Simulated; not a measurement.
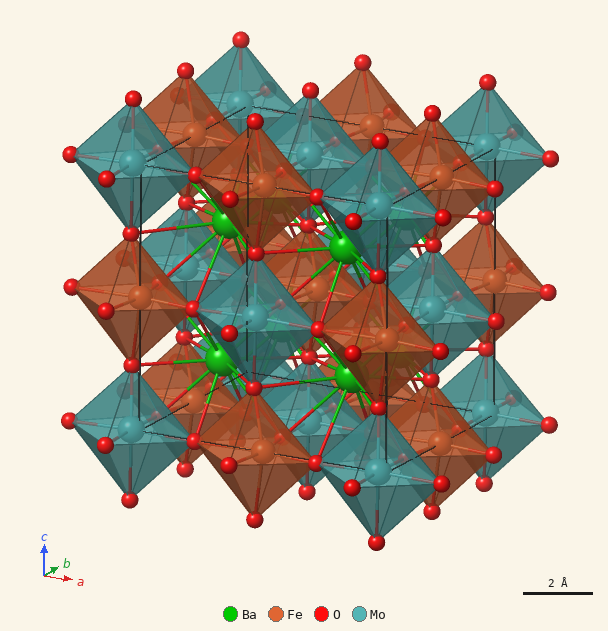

Shown here is a polyhedral view of the crystal, taken slightly off an axis. The outline marks the drawn cell (a repeat of the simulation cell). A few atoms beyond the faces are included.

The lattice constants are a = 8.08 Å, b = 7.87 Å, c = 8.01 Å, α = 89.30°, β = 92.86°, γ = 92.77°.

The composition is Ba$_{2}$FeMoO$_{6}$.

What is Fe bonded to?

Answer. Each Fe has six O in a distorted octahedral arrangement at about 1.7 to 2.3 Å.

How many neighbours does O have, and of what kind?

Answer. Four Ba, one Fe and one Mo in a distorted octahedral arrangement (about 2.4 to 3.1 Å to Ba, 1.7 to 2.3 Å to Fe, 1.9 to 2.1 Å to Mo).

What kind of network do the bonds form?

Answer. The bonds build a three-dimensional framework.

Note that this is a known structure type with the cell strained and the atoms shaken on purpose, and that it hasn't been relaxed. It was run through an electronic-structure code as a DFT input.

At this level of theory the cell isn't at rest (force components up to 4.4 eV/Å), so its distances can differ from those at equilibrium, the more so the softer the solid.

The run behind this (10 atoms in its input) took 2.4 min (wall time) on 2 threads of Arm Neoverse N1, with a peak memory of 0.91 GiB. Launch command: `dft run input.yaml --threads 2 --pin off --max-ram 2560MiB --backend cpu --events-out ev --progress --plain --runs-dir out`. The host was shared, so the time is rough. The program was a development build.
